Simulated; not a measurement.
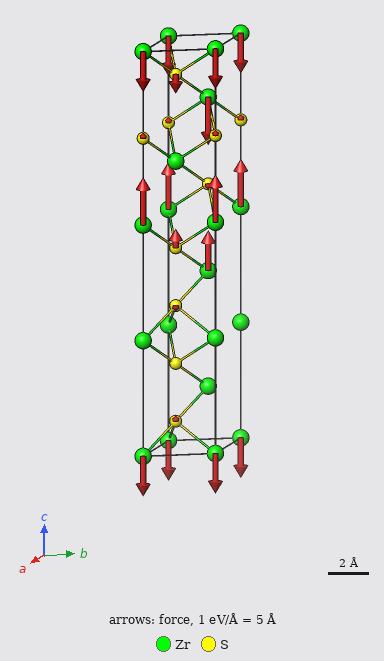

Starting geometry of crystalline ZrS (a generated structure, set up in P-3m1) with the computed forces as red arrows. A ball-and-stick model of the cell of the calculation, seen slightly off an axis.

Case: stacking ABABACB.

Theory: DFT PBE, scalar-relativistic, plane waves, PAW. Settings: plane-wave cutoff 420 eV; k-point mesh 12 × 12 × 2; occupations gaussian; smearing width 0.1 eV; no spin polarisation; cell and atoms relaxed; force threshold 0.01 eV/Å; at most 45 steps.

What follows when this structure is relaxed?

It isn't relaxed: the largest force vector, on Zr atoms, is 0.50 eV/Å. The atoms end up moving mostly along the starting forces (cosine between the two patterns 0.86). The largest moves relative to the cell, 0.16 Å, are those of Zr atoms. By element the largest moves are Zr 0.16 Å, S 0.09 Å. Cell: a = b 3.708 → 3.570 Å (−3.7 %), c 21.003 → 22.749 Å (+8.3 %). Volume +0.4 %. Among the contacts that change: S–Zr 2.614 → 2.668 Å, S–Zr 2.614 → 2.561 Å, S–Zr 2.614 → 2.646 Å, S–Zr 2.614 → 2.589 Å. Among the angles between lasting bonds that change: S–Zr–S 70.0° → 77.6°, S–Zr–S 70.0° → 77.0°, S–Zr–S 90.3° → 84.0°. The space group stays P-3m1 (No. 164). Over 5 accepted moves (6 points after the start) the energy falls by 52.4 meV per atom. The largest force component goes from 0.5 to 0.0029 eV/Å. The pressure goes from 0.65 to 0.01 GPa. The SCF was repeated once at an unchanged geometry on a basis and grid sized afresh for the cell, which shifted the energy by 0.2 meV per atom at most. The run took 2.8 min on 1 thread of Intel(R) Xeon(R) 6975P-C (Granite Rapids), on a shared host, peak memory 0.92 GiB.
